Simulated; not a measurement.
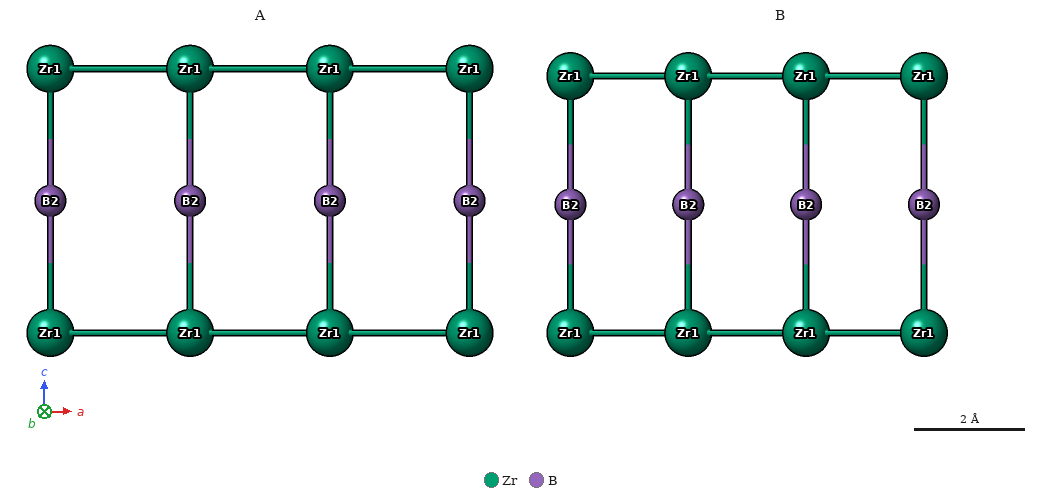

Two geometries of solid ZrB (a generated structure, set up in P6/mmm) (coarse preliminary run), drawn at one scale. One is the start of a relaxation, the other its converged end. A ball-and-stick model of the cell of the calculation, repeated 3 × 1 × 1 with one cell outlined, seen along the b axis.

The calculation used DFT PBE, scalar-relativistic, plane waves, PAW. Settings: plane-wave cutoff 420 eV; k-point mesh 6 × 6 × 4; occupations gaussian; smearing width 0.1 eV; no spin polarisation; cell and atoms relaxed; force threshold 0.04 eV/Å; at most 70 steps.

Question: Which geometry has the lower energy?

Answer: Structure A is the relaxed one. The atoms keep their places relative to the cell (all moves are under 0.005 Å). The drawn cell changes as follows: a = b 2.488 → 2.951 Å (+18.6 %), c 4.696 → 4.831 Å (+2.9 %); the volume changes by +44.6 %. Among the contacts that change: Zr1–Zr1 2.488 → 2.951 Å, Zr1–B2 2.348 → 2.416 Å. The space group stays P6/mmm (No. 191). Over 6 accepted moves (8 points after the start) the energy falls by 721 meV per atom. All forces vanish by symmetry, so only the cell relaxes. Pressure: 44.58 GPa at the start and 0.05 GPa at the end. At 2 points the geometry stayed and the basis and grid were re-selected for the new cell (energy shift of 11.0 meV per atom at most each time). The run took 12 s on 1 thread of Arm Neoverse N1, with other jobs on the host, peak memory 0.28 GiB.

Limits of the set-up: the k-point mesh may be coarse for a cell with partly filled bands.
